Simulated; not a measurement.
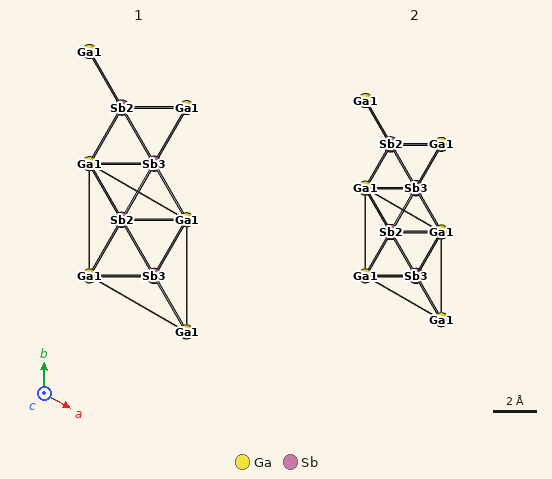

Two geometries of crystalline GaSb₂ (a generated structure, set up in P6/mmm) (coarse preliminary run), drawn at one scale. One is the start of a relaxation, the other its converged end. The picture is a ball-and-stick view of the cell of the calculation, repeated 1 × 2 × 1 with one cell outlined, seen along the c axis.

Theory: DFT PBE, scalar-relativistic, plane waves, PAW. Settings: plane-wave cutoff 420 eV; k-point mesh 6 × 6 × 4; occupations gaussian; smearing width 0.1 eV; no spin polarisation; cell and atoms relaxed; force threshold 0.04 eV/Å; at most 70 steps.

Which of the two is the end point?

Structure 1 is the relaxed one. The atoms keep their places relative to the cell (all moves are under 0.005 Å). Cell: a = b 4.111 → 5.261 Å (+28.0 %), c 4.557 → 3.286 Å (−27.9 %). Volume +18.1 %. Near-neighbour distances that change, for instance: Sb2–Sb3 2.374 → 3.037 Å, Ga1–Sb2 3.290 → 3.453 Å. The space group stays P6/mmm (No. 191). After 12 accepted moves (15 points after the start) the energy has fallen by 5.891 eV per cell of the calculation. All forces vanish by symmetry, so only the cell relaxes. Pressure: 47.80 GPa at the start and −0.06 GPa at the end. The line search rejected the trial step at point 9 of the run, counted from 0. The SCF was repeated twice at an unchanged geometry on a basis and grid sized afresh for the cell, which shifted the energy by 0.238 eV per cell of the calculation at most.

Cost: the PBE cell relaxation behind this (3 atoms in its input) needed 34 s on one thread of Arm Neoverse V2, with a peak memory of 0.36 GiB. The command was `dft run input.yaml --threads 1 --pin off --max-ram 2048MiB --backend cpu --events-out ev --progress --plain --runs-dir out`. The host was shared, and the program was a development build.
